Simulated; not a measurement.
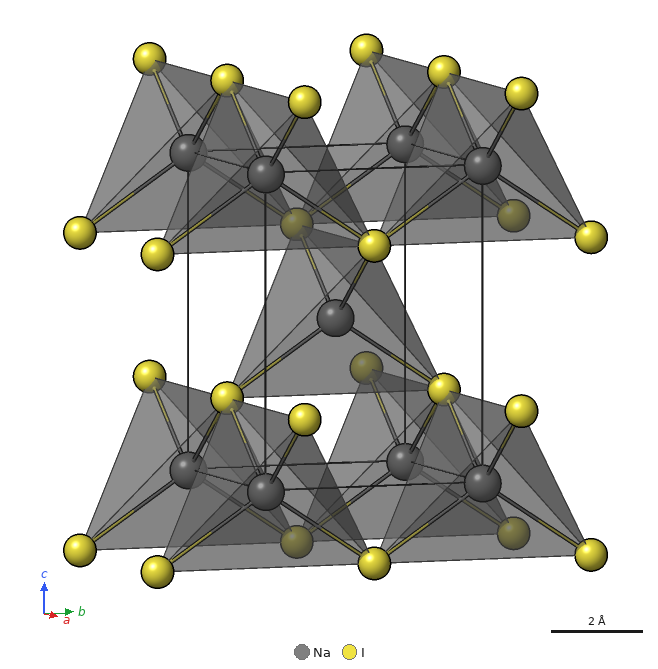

An orthographic polyhedral view of the structure, slightly off an axis. Thin lines show the conventional unit cell, with boundary atoms drawn in all their periodic places. Some neighbours outside the box are added.

NaI, space group Imm2 (No. 44), a = 4.881 Å, b = 5.141 Å, c = 7.086 Å, α = 90.00°, β = 90.00°, γ = 90.00°. The structure was taken from a structure type filled with these elements by a generator (whether the compound takes this form wasn't checked). The cell was then strained or its atoms displaced on purpose. The program was used for an electronic-structure calculation on it.

This one geometry was computed with an electronic-structure code (DFT, plane waves, PAW) at three levels of theory: r2SCAN, PBE and HSE06. It was relaxed with r2SCAN and then strained.

How does the band gap change with the level of theory?

Answer. PBE: a gap of 3.74 eV, direct; r2SCAN: a gap of 4.33 eV, direct; HSE06: a gap of 4.72 eV, direct.

Collect the results in a table.

Answer.
| level | cutoff (eV) | k-mesh of the run's cell | gap (eV) | pressure (GPa) |
| --- | --- | --- | --- | --- |
| r2SCAN | 500 | 6×6×6 | 4.33 | 0.0 |
| PBE | 420 | 6×6×6 | 3.74 | 0.4 |
| HSE06 | 420 | 4×4×4 | 4.72 | 0.2 |

Gaps are taken on the k-mesh or band path of each run.

Wall time of the runs with 2 atoms in the input: PBE single point, 2.6 s; r2SCAN single point, 6.8 s; HSE06 single point, 28 s. They ran on 4 threads (processor not recorded). Launch command: `dft run input.yaml --threads 4 --pin off --max-ram 3686MiB --backend cpu --events-out ev --progress --plain --runs-dir out`. Each time covers all that its run computed. The program was a development build.
